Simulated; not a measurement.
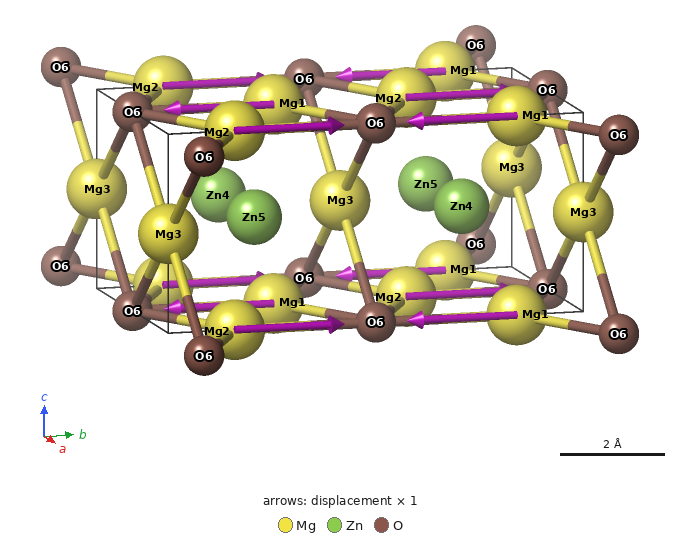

A relaxation of crystalline Mg3Zn2O (a generated structure, set up in Cmmm) (coarse preliminary run). The starting structure is drawn; purple arrows show the displacements (the part carried along by the change of the cell is left out), at their true length.

The picture is a ball-and-stick view of the conventional cell (2 times the calculation's cell), seen slightly off an axis. Lengths and directions refer to the drawn axes.

All numbers below come from DFT PBE, scalar-relativistic, plane waves, PAW.

Input file:
```yaml
crystal:
  lattice:
    - [2.49270607, -4.17669119, 0.0]
    - [2.49270607, 4.17669119, 0.0]
    - [0.0, 0.0, 3.9147502]
  atoms:
    - { symbol: Mg, position: [0.1601293, 0.8398707, 0.0] }
    - { symbol: Mg, position: [0.8398707, 0.1601293, 0.0] }
    - { symbol: Mg, position: [0.0, 0.0, 0.5] }
    - { symbol: Zn, position: [0.0, 0.5, 0.5] }
    - { symbol: Zn, position: [0.5, 0.0, 0.5] }
    - { symbol: O, position: [0.5, 0.5, 0.0] }
basis:
  ecutwfc: 420
kpoints:
  mp_grid: { grid: [4, 4, 4] }
hamiltonian:
  xc: pbe
scf:
  occupations: { method: gaussian, width: 0.1 }
  lower_state_search: "off"
output:
  forces: true
  stress: true
  eigenvalues: true
relax:
  adjacent_minimum: "off"
  f_tol: 0.04
  max_steps: 70
  cell: { stress_tol: 0.4 }
```

Launched with:
```bash
dft run input.yaml --threads 1 --pin off --max-ram 2560MiB --backend cpu --events-out ev --progress --plain --runs-dir out
```

What happened in the run?

The largest moves relative to the cell, 2.22 Å, are those of Mg1 and Mg2. Mg2 goes along +b. Zn and O stay in place. The drawn cell changes as follows: a 4.985 → 4.625 Å (−7.2 %), b 8.353 → 11.950 Å (+43.1 %), c 3.915 → 4.547 Å (+16.1 %); the volume changes by +54.1 %. Some distances before and after: Mg1–Mg2 2.675 → 8.273 Å, Mg1–Mg3 2.371 → 4.720 Å, Mg1–O6 2.829 → 4.739 Å, Mg1–O6 (another image) 2.839 → 1.839 Å. The space group stays Cmmm (No. 65). After 22 accepted moves (27 points after the start) the energy has fallen by 8.179 eV per cell of the calculation. Largest force component: 2 eV/Å at the start, 0.0075 eV/Å at the end. Pressure: 37.85 GPa at the start and 0.07 GPa at the end. The line search rejected the trial steps at points 22, 23 of the run, counted from 0. At 3 points the geometry stayed and the basis and grid were re-selected for the new cell (energy shift of 0.438 eV per cell of the calculation at most each time).

Limits of the set-up: the k-point mesh may be coarse for a cell with partly filled bands; without a dispersion correction the spacing of layers or molecules that only dispersion holds together is unreliable.

Cost: the PBE cell relaxation behind this (6 atoms in its input) took 5.3 min on one thread of Intel Xeon at 2.5 GHz (Skylake/Cascade Lake), with a peak memory of 0.46 GiB. The host was shared with other jobs. The program was a development build.
